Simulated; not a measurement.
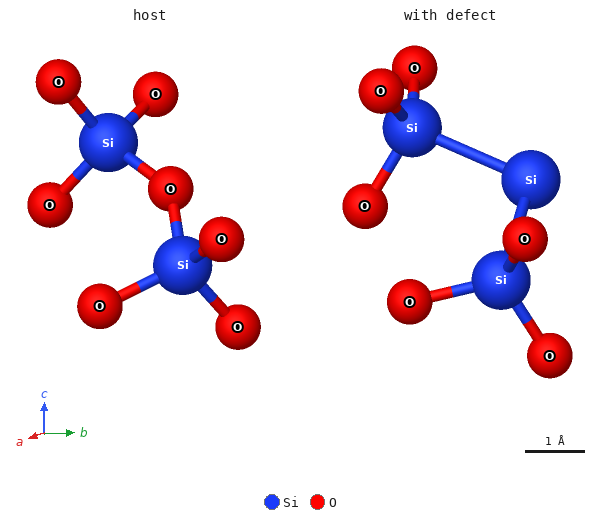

Left: perfect SiO₂. Right: the same region with one point defect, after relaxing the atoms in a supercell of 72 sites. Style: ball-and-stick. Shown: the atoms within 3.3 Å of one point, slightly off an axis.

Theory: DFT, PBEsol, PAW, plane waves. Settings: plane-wave cutoff 420 eV; k-point mesh 1 × 1 × 1; mesh shifted by (0.25, 0.25, 0.25); no spin polarisation. Fermi-Dirac smearing of 0.01 eV. A uniform background neutralises the charged cell. The axes drawn are those of the host's conventional cell.

> What kind of defect was made?

An oxygen atom is replaced by silicon.

The charge state of the cell is +2.

> What does the relaxation do around it?

In the host the O atom has 2 Si at 1.62 Å; the Si atom ends with 2 O at 1.80 to 1.82 Å. Of the host's atoms, an oxygen atom moves furthest from its site, by 1.08 Å. The Si atom itself moves about 1.19 Å from where it was put, the exact value depending on how a shift of the host is counted.

Limits of the set-up: the cell is charged, on a uniform background, and energies carry no finite-size correction.

The PBEsol relaxation behind this (72 atoms in its input) took 20 s on one NVIDIA GB300 GPU, with 8 threads of Arm Neoverse V2. Launch command: `dft run in.yaml --threads 8 --pin off --max-ram 118750MiB --runs-dir r --events-out ev --progress --plain --backend cuda --devices 0,`. The machine was shared, so the time is rough. The program was a development build.
